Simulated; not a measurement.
# Rh: one change and its effect

System: Rh (P6/mmm, 1 atom in the cell).
Method of run A: DFT, PBE, all-electron PAW with datasets made for the crystal, scalar-relativistic, no spin polarisation.

Text and figures count atoms from 1; the logs count them from 0 in places.

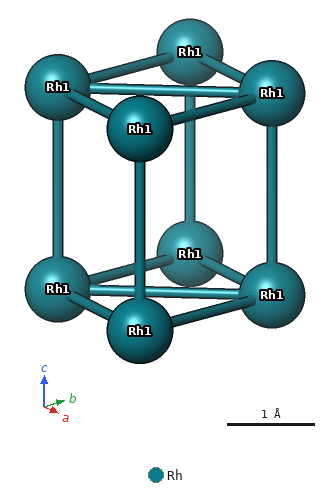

Figure 1. The structure (ball-and-stick view of the cell of the calculation, seen slightly off an axis; atoms are numbered from 1 in the order of the input). An atom can appear more than once, as a periodic image.

### The input, run A
```yaml
crystal:
  lattice:
    - [2.4978530969, 0.0, 0.0]
    - [-1.2489265484, 2.1632042368, 0.0]
    - [0.0, 0.0, 2.3865175863]
  atoms:
    - { symbol: Rh, position: [0.0, 0.0, 0.0] }
kpoints:
  mp_grid: { grid: [17, 17, 15] }
scf:
  occupations: { method: fermi_dirac, width: 0.1 }
hamiltonian:
  xc: pbe
  pseudopotentials: { kind: all_electron, datasets: crystal }
output:
  forces: true
  stress: true
  eigenvalues: true
```

Command:
```bash
dft run input.yaml --threads 1 --pin off --max-ram 2048MiB --backend cpu --events-out ev --progress --plain --runs-dir out
```

Hardware: 1 thread of Arm Neoverse V1, 112 GiB of memory available, shared host.

### Output, shortened to warnings, some set-up lines, iterations and results (run A)
```
Basis set: ecut = 420 eV, 253 PW (Γ), exchange–correlation on 36×36×32 points (8 copies of the dense FFT grid, shifted against one another)
Symmetry: 24 space group operations
k-points: 264 of 4335
Initial density: superposition of atomic densities (neutral atoms: chi_scale 0, normalization atom)
[...]
SCF iter   1: F=—  HF=-130186.847900 eV  |F-HF|=—  |Δ(HF+E_count)|=         —  Δρ=1.09e-1  dr2=1.33e0  ethr=1.40e-2  ⟨swp⟩=2.5  Hψ=14742  notcnv=0
SCF iter   2: F=—  HF=-130186.492225 eV  |F-HF|=—  |Δ(HF+E_count)|=   3.56e-1  Δρ=1.53e-2  dr2=1.52e-2  ethr=1.57e-4  ⟨swp⟩=3.0  Hψ=12429  notcnv=0  defer=7
SCF iter   3: F=—  HF=-130186.471890 eV  |F-HF|=—  |Δ(HF+E_count)|=   2.03e-2  Δρ=7.31e-3  dr2=3.22e-3  ethr=1.57e-4  ⟨swp⟩=3.0  Hψ=5951  notcnv=0  defer=1
SCF iter   4: F=—  HF=-130186.467420 eV  |F-HF|=—  |Δ(HF+E_count)|=   4.47e-3  Δρ=5.92e-4  dr2=2.50e-5  ethr=3.57e-5  ⟨swp⟩=2.0  Hψ=3747  notcnv=0  defer=1
SCF iter   5: F=—  HF=-130186.467800 eV  |F-HF|=—  |Δ(HF+E_count)|=   3.80e-4  Δρ=2.59e-4  dr2=4.54e-6  ethr=2.77e-7  ⟨swp⟩=2.9  Hψ=6128  notcnv=0
SCF iter   6: F=—  HF=-130186.467798 eV  |F-HF|=—  |Δ(HF+E_count)|=   1.39e-6  Δρ=4.88e-5  dr2=1.19e-7  ethr=5.04e-8  ⟨swp⟩=2.0  Hψ=3735  notcnv=0
SCF iter   7: F=-130186.467798 eV  HF=-130186.467798 eV  |F-HF|=1.55e-8  |Δ(HF+E_count)|=   1.11e-7  Δρ=1.94e-5  dr2=2.82e-8  ethr=1.32e-9  ⟨swp⟩=2.9  Hψ=4235  notcnv=0
SCF 1 converged in 7 iterations: F = -130186.467799 eV  dr2 = 2.82e-8
  Residual-converged pass: ⟨swp⟩=3.4  Hψ=4833  notcnv=0  max |occ|·‖R‖ = 3.7e-6 eV (tolerance 3.7e-6 eV)  dr2=2.74e-8  dr2_onsite=1.65e-8  max |Δocc| = 3.5e-10
SCF converged after 7 iterations
Free energy (F): -130186.467799 eV
Harris-Foulkes:  -130186.467799 eV  (|F-HF|=1.55e-8)
Internal energy: -130186.425026 eV  (E = F + TS)
E sigma→0 (E₀):  -130186.446412 eV
Entropy (-TS):   -0.042772 eV (-42.772 meV/atom)
Past the cutoff: the bands carry plane waves up to 1.75 times it, of which those up to 1.5 times it add -0.000230 eV an atom, each by itself; the spheres take 0.000141 eV an atom off the energy for waves past 1.75 times it
By the cutoff:   a pressure is off by up to 0.008 GPa (1.2 times the spheres' own share and the shells' term, over an atom's volume, and 0.004 GPa: a bound that held against runs at twice the plane waves)
Past the cutoffs: a stress includes 0.0039 GPa for waves and charges beyond them, in addition to the slope of what the spheres take
In the spheres:  the bands' charges fall short by 4.7e-7 e at most (sound up to 1e-3), those of shells solved beside the bands by 1.1e-8 e (sound up to 5e-4)
Fermi energy:    26.606313 eV
--- Per-component energies (eV) ---
  E_band       = 208.341323
  E_kinetic    = 235.986710
  E_local      = -883.171446  (includes V_loc(G=0)·N_el)
  E_nonlocal   = 19.067938
  E_hartree    = 597.874742
  E_xc         = -141.001210
  E_vxc        = -139.826289  (∫ρ·V_xc dr)
  E_paw        = -131594.035729  (= ΣΔE_a)
  E_vpaw       = -4335.965139  (= ΣTr[D̂ρ^β])
  E_ewald      = -2537.651340
  E_smearing   = -0.042772  (= −TS)
  E_closure    = 4116.505308  (closes the sum)
  Σ components = -130186.467799   (vs F -130186.467799, Δ=0.00e0)
  The terms above E_closure are by the made datasets' own strengths, without shells solved beside the bands.
--- Forces (eV/Å), atoms counted from 1 ---
  atom   1  Rh     0.00000000    -0.00000000     0.00000000
  max |Σ_I F_I| component: 1.64e-32 eV/Å
--- Stress (GPa, compression-positive) ---
       56.175065       0.000000       0.000000
        0.000000      56.175065       0.000000
        0.000000       0.000000      56.218258
  P = ⅓ Tr σ = 56.1895 GPa (561.895 kbar)
  It holds what live shells' own plane waves past their cutoff add
```

Run B used a changed input.

### The two runs side by side

| quantity | run A | run B |
| --- | --- | --- |
| outcome | converged | converged |
| free energy per atom (eV) | −130186.4678 | −3189.8045 |
| energy per atom, smearing taken to zero (eV) | −130186.4464 | −3189.7831 |
| pressure (GPa) | 56.19 | 56.41 |
| largest force (eV/Å) | 0.000 | 0.000 |
| SCF iterations | 7 | 6 |
| irreducible k-points | 264 | 264 |
| plane waves at Γ | 253 | 1207 |
| wall time (shared host) | 13 s | 12 s |

What was changed in the input?

The change (lines with − go, lines with + come):
```diff
-  pseudopotentials: { kind: all_electron, datasets: crystal }
+  pseudopotentials: { kind: nc }
```

The total energies belong to different models, so their difference says nothing on which is more stable or more accurate. The pressure goes from 56.19 to 56.41 GPa. The SCF takes 6 iterations against 7. The plane waves at Γ go from 253 to 1207. The two runs start from different initial densities, which also moves the count.

### Output, shortened to warnings, some set-up lines, iterations and results (run B)
```
Basis set: ecut = 1197.300995 eV, 1207 PW (Γ), exchange–correlation on 60×60×54 points (8 copies of the dense FFT grid, shifted against one another)
Symmetry: 24 space group operations
k-points: 264 of 4335
Initial density: superposition of atomic densities (chi_scale 0.1, normalization cell)
[...]
SCF iter   1: F=—  HF=-3190.077382 eV  |F-HF|=—  |Δ(HF+E_count)|=         —  Δρ=9.32e-2  dr2=9.14e-1  ethr=3.10e-3  ⟨swp⟩=7.2  Hψ=25565  notcnv=0
SCF iter   2: F=—  HF=-3189.837392 eV  |F-HF|=—  |Δ(HF+E_count)|=   2.40e-1  Δρ=3.84e-2  dr2=1.43e-1  ethr=3.10e-3  ⟨swp⟩=3.2  Hψ=7508  notcnv=0  defer=1
SCF iter   3: F=—  HF=-3189.804020 eV  |F-HF|=—  |Δ(HF+E_count)|=   3.34e-2  Δρ=7.05e-3  dr2=1.65e-3  ethr=8.44e-4  ⟨swp⟩=3.2  Hψ=6431  notcnv=0  defer=1
SCF iter   4: F=—  HF=-3189.804498 eV  |F-HF|=—  |Δ(HF+E_count)|=   4.78e-4  Δρ=7.64e-4  dr2=4.81e-5  ethr=9.73e-6  ⟨swp⟩=2.6  Hψ=6416  notcnv=0  defer=1
SCF iter   5: F=—  HF=-3189.804485 eV  |F-HF|=—  |Δ(HF+E_count)|=   1.27e-5  Δρ=1.52e-4  dr2=1.06e-6  ethr=2.83e-7  ⟨swp⟩=2.6  Hψ=5871  notcnv=0  defer=1
SCF iter   6: F=-3189.804485 eV  HF=-3189.804485 eV  |F-HF|=4.95e-8  |Δ(HF+E_count)|=   2.27e-7  Δρ=3.90e-5  dr2=6.58e-8  ethr=5.88e-10  ⟨swp⟩=11.2  Hψ=23928  notcnv=0
SCF 1 converged in 6 iterations: F = -3189.804485 eV  dr2 = 6.58e-8
SCF converged after 6 iterations
Free energy (F): -3189.804485 eV
Harris-Foulkes:  -3189.804485 eV  (|F-HF|=4.95e-8)
Internal energy: -3189.761722 eV  (E = F + TS)
E sigma→0 (E₀):  -3189.783103 eV
Entropy (-TS):   -0.042763 eV (-42.763 meV/atom)
Fermi energy:    24.578909 eV
--- Per-component energies (eV) ---
  E_band       = -51.278098
  E_kinetic    = 1063.366223
  E_local      = -2027.744959  (includes V_loc(G=0)·N_el)
  E_nonlocal   = 315.569844
  E_hartree    = 513.706010
  E_xc         = -517.007499
  E_vxc        = -429.871146  (∫ρ·V_xc dr)
  E_ewald      = -2537.651340
  E_smearing   = -0.042763  (= −TS)
  E_closure    = 0.000000  (closes the sum)
  Σ components = -3189.804485   (vs F -3189.804485, Δ=0.00e0)
--- Forces (eV/Å), atoms counted from 1 ---
  atom   1  Rh     0.00000000     0.00000000     0.00000000
  max |Σ_I F_I| component: 2.47e-32 eV/Å
--- Stress (GPa, compression-positive) ---
       56.411995       0.000000       0.000000
        0.000000      56.411995       0.000000
        0.000000       0.000000      56.419361
  P = ⅓ Tr σ = 56.4145 GPa (564.145 kbar)
```

For both runs: The cell is under a pressure of 56 GPa at this level, so it is not at its equilibrium volume.
